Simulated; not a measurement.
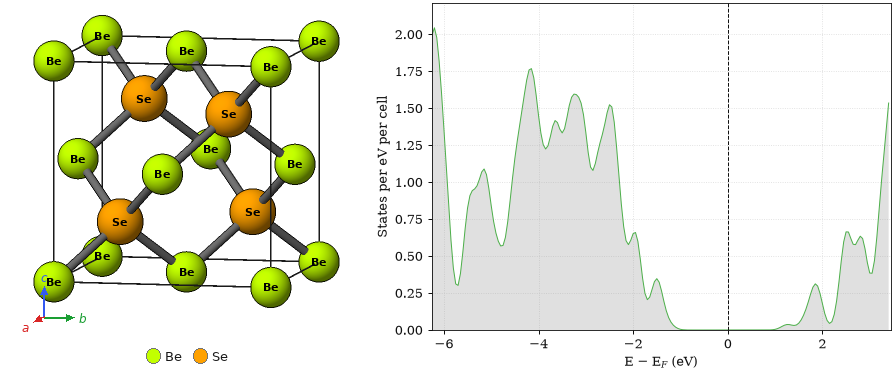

Density of states, beside the structure. Energies are counted from the Fermi level. The curve is built from the levels of the k mesh with Gaussians 0.3 eV wide, which also blur the band edges.

The material is BeSe, space group F-43m, 2 atoms in the cell, zincblende type, hydrostatic strain −1.9%.

DFT, PBE, plane waves, PAW, no spin polarisation, 8×8×8 k mesh, 420 eV cutoff, Fermi-Dirac smearing of 0.02 eV.

Question: Is there a gap at the Fermi level, and how wide?

Answer: There is a gap; over the k points computed it is 2.52 eV (indirect; the smallest direct gap is 4.73 eV).

The cell is at 6 GPa in this functional.

The PBE single point behind this (2 atoms in its input) took 1.4 s on 4 threads (processor not recorded). The program was a development build.
